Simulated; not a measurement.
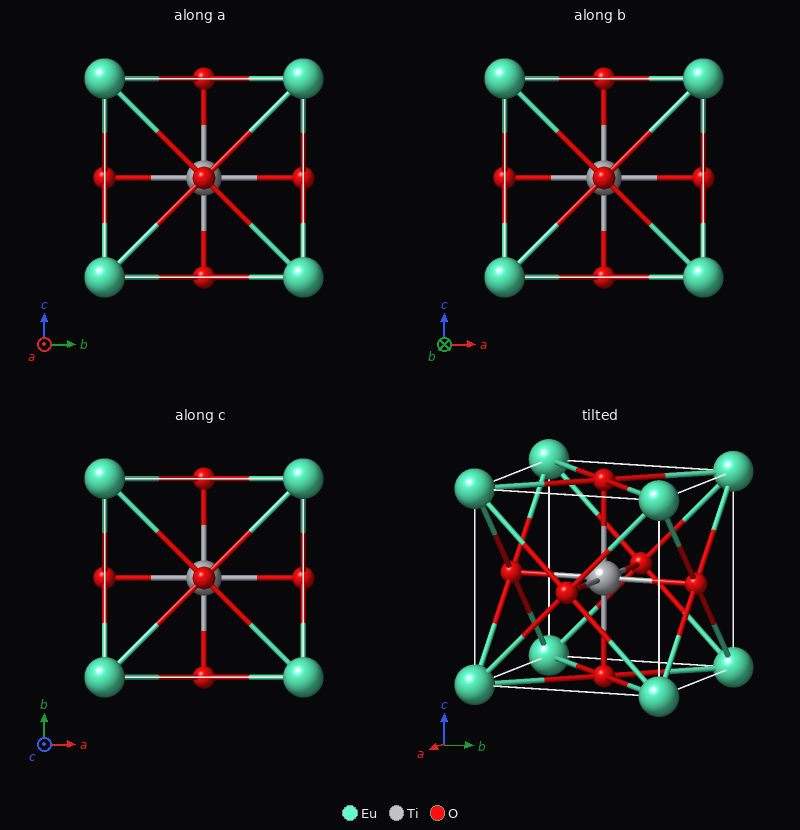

Drawn in the ball-and-stick manner and seen along the a axis, along the b axis, along the c axis and slightly off an axis. One conventional unit cell is framed, with atoms on its boundary repeated.

Lattice parameters: a = 3.9581 Å, b = 3.9581 Å, c = 3.9581 Å, α = 90.000°, β = 90.000°, γ = 90.000°.

### Record the structure as a CIF in P1 with every atom of the cell.

```cif
data_structure
_symmetry_space_group_name_H-M 'P 1'
_symmetry_Int_Tables_number 1
_cell_length_a 3.9581
_cell_length_b 3.9581
_cell_length_c 3.9581
_cell_angle_alpha 90.000
_cell_angle_beta 90.000
_cell_angle_gamma 90.000
_cell_volume 62.01
loop_
_atom_site_label
_atom_site_type_symbol
_atom_site_fract_x
_atom_site_fract_y
_atom_site_fract_z
_atom_site_occupancy
Eu1 Eu 0.0000 0.0000 0.0000 1
Ti1 Ti 0.5000 0.5000 0.5000 1
O1 O 0.0000 0.5000 0.5000 1
O2 O 0.5000 0.5000 0.0000 1
O3 O 0.5000 0.0000 0.5000 1
```

Starting structure: a structure type filled with these elements by a generator (whether the compound takes this form wasn't checked). Earlier steps of the study, as a rule a relaxation of our own, may have changed the cell and positions, so they can lie some per cent off the listed ones. It went into a calculation with the program.

Time and hardware: the run behind this (5 atoms in its input, 2 SCF iterations) took 2.5 s of wall time on 8 threads of Arm Neoverse V2, with a peak memory of 0.52 GiB. The command was `dft run input.yaml --threads 8 --pin off --max-ram 14336MiB --backend cpu --events-out ev --progress --plain --runs-dir out`. The host was shared, so the time is rough. The program was a development build.
